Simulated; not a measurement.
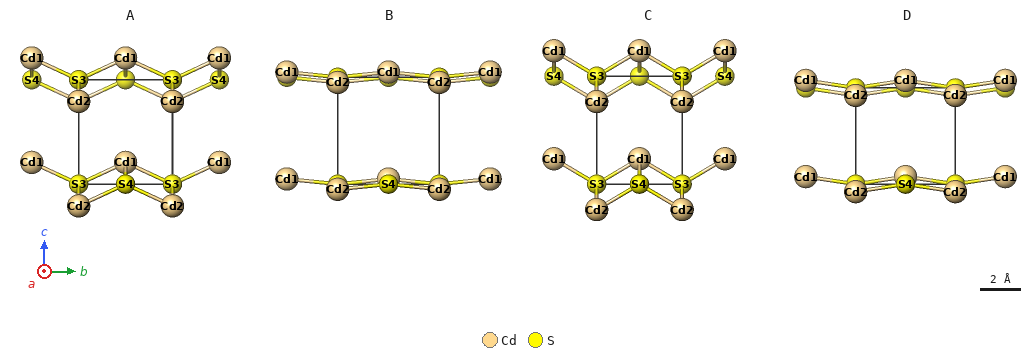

4 geometries from one relaxation of a crystal of CdS (built on the litharge_129 type) (coarse preliminary run), in shuffled order. Style: ball-and-stick. Shown: the cell of the calculation, along the a axis.

Case: litharge type (P4/nmm, No. 129).

The calculation used an electronic-structure code, DFT PBE, scalar-relativistic, plane waves, PAW. Set-up: plane-wave cutoff 420 eV; k-point mesh 4 × 4 × 4; occupations gaussian; smearing width 0.1 eV; no spin polarisation; cell and atoms relaxed; force threshold 0.04 eV/Å; at most 70 steps.

Order the frames from highest to lowest energy.

C, A, D, B. They are steps 0, 2, 6, 13, at +2.138 eV per cell of the calculation, +0.914 eV per cell of the calculation, +84.2 meV per cell of the calculation relative to the last. The energy falls by 2.138 eV per cell of the calculation in 11 accepted moves (13 points after the start). The largest force component goes from 0.56 to 0.0031 eV/Å. The pressure goes from 8.93 to −0.12 GPa. The SCF was repeated twice at an unchanged geometry on a basis and grid sized afresh for the cell, which shifted the energy by 61.8 meV per cell of the calculation at most. The largest moves relative to the cell, 1.02 Å, are those of Cd1 and Cd2. Cd1 goes along −c. S stays in place. The volume changes by +39.9 %, with a = b 4.353 → 5.177 Å (+18.9 %), c 5.501 → 5.444 Å (−1.0 %). Among the contacts that change: Cd1–S3 2.532 → 2.602 Å. Bond angles that change, for instance: S3–Cd1–S3 118.6° → 168.4°, Cd1–S3–Cd1 118.6° → 168.4°, S3–Cd1–S4 74.9° → 89.4°. The space group stays P4/nmm (No. 129). Cost: 30 s on 1 thread of Intel(R) Xeon(R) 6975P-C (Granite Rapids), on a shared host, peak memory 0.45 GiB.
